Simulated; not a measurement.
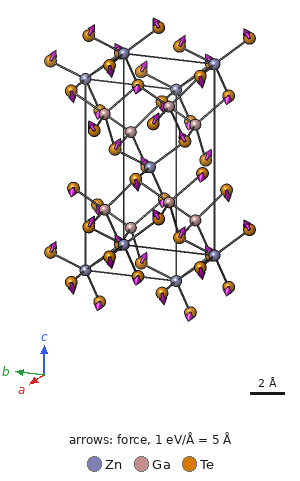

Starting geometry of crystalline ZnGa2Te4 (built on the MnAl2Te4-121 type type) with the computed forces as purple arrows. A ball-and-stick model of the conventional cell (2 times the calculation's cell), seen from a free direction. Lengths and directions refer to the drawn axes.

Theory: DFT, r2SCAN+rVV10, plane waves, PAW.

Input
```yaml
crystal:
  lattice:
    - [-2.9415753008, 2.9415753008, 5.9559806051]
    - [2.9415753008, -2.9415753008, 5.9559806051]
    - [2.9415753008, 2.9415753008, -5.9559806051]
  atoms:
    - { symbol: Zn, position: [0.0, 0.0, 0.0] }
    - { symbol: Ga, position: [0.75, 0.25, 0.5] }
    - { symbol: Ga, position: [0.25, 0.75, 0.5] }
    - { symbol: Te, position: [0.3852251864, 0.3852251864, 0.5421931217] }
    - { symbol: Te, position: [0.8430320647, 0.8430320647, 0.4578068783] }
    - { symbol: Te, position: [0.6147748136, 0.1569679353, 0.0] }
    - { symbol: Te, position: [0.1569679353, 0.6147748136, 0.0] }
kpoints:
  mp_grid: { grid: [6, 6, 6] }
hamiltonian:
  xc: r2scan
  dispersion: rvv10
scf:
  occupations: { method: fermi_dirac, width: 0.03 }
relax:
  f_tol: 0.01
  cell: {}
  max_steps: 120
output:
  write_density: true
  write_potential: true
  elf: true
  volumetric_format: npy
```

Run as
```bash
dft run input.yaml --threads 2 --pin off --max-ram 29491MiB --backend cpu --events-out ev --progress --plain --runs-dir out
```

Is this structure relaxed? If not, where do the atoms go?

Answer. It isn't relaxed: the largest force vector, on Te atoms, is 0.16 eV/Å. The atoms end up moving mostly along the starting forces (cosine between the two patterns 0.96). The energy falls by 14.1 meV per cell of the calculation in 2 accepted moves (4 points after the start). The largest force component goes from 0.14 to 0.0025 eV/Å. Pressure: 0.32 GPa at the start and 0.01 GPa at the end. The line search rejected the trial step at point 1 of the run, counted from 0. At 1 point the geometry stayed and the basis and grid were re-selected for the new cell (energy shift of 0.6 meV per cell of the calculation at most each time). The largest moves relative to the cell, 0.037 Å, are those of Te4, Te5, Te6 and Te7. Te5 goes along [3 3 2]. Zn and Ga stay in place. Cell: a = b 5.883 → 5.907 Å (+0.4 %), c 11.912 → 12.010 Å (+0.8 %). Volume +1.6 %. Some distances before and after: Zn1–Te4 2.634 → 2.638 Å. The space group stays I-42m (No. 121). The run took 3.4 min on 2 threads of AMD EPYC 7R13 Processor (Zen 3), with other jobs on the host, peak memory 1.7 GiB.
